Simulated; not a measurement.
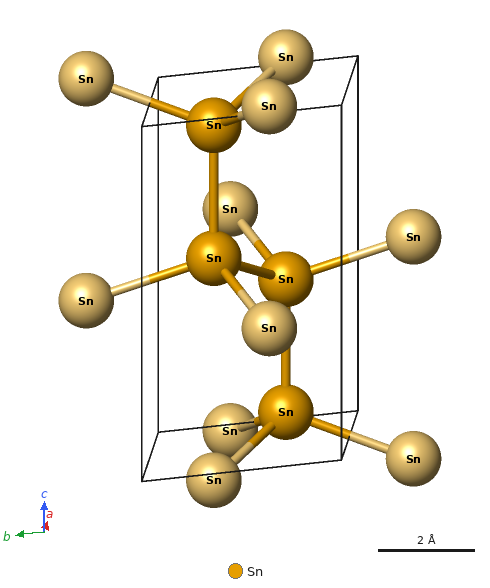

This ball-and-stick model is shown from a general direction. Lines trace the edges of the conventional unit cell. The first bonded neighbours in the surrounding cells are also shown, in fainter colours.

Sn, space group P6_3/mmc (No. 194), a = 4.63 Å, b = 4.63 Å, c = 7.61 Å, α = 90.00°, β = 90.00°, γ = 120.00°.

Level of theory and settings: DFT, PBE, plane waves, PAW, cutoff 420 eV, a 6×6×4 k-point grid, Fermi-Dirac smearing of 0.02 eV, no spin polarisation.

**Does it come out as a metal, or with a gap?**

No gap: in this calculation bands cross the Fermi level.

**What pressure does the calculation give for this cell?**

The computed pressure is 1.6 GPa (compressed: it would expand).

The structure comes from a structure type filled with this element by a generator (whether the element takes this form wasn't checked). Earlier steps of the study may have refined or changed the cell and positions. A calculation with the program used it as input.

Time and hardware: the PBE single point behind this (4 atoms in its input) took 4.7 s of wall time on 2 threads (processor not recorded). The program was a development build.
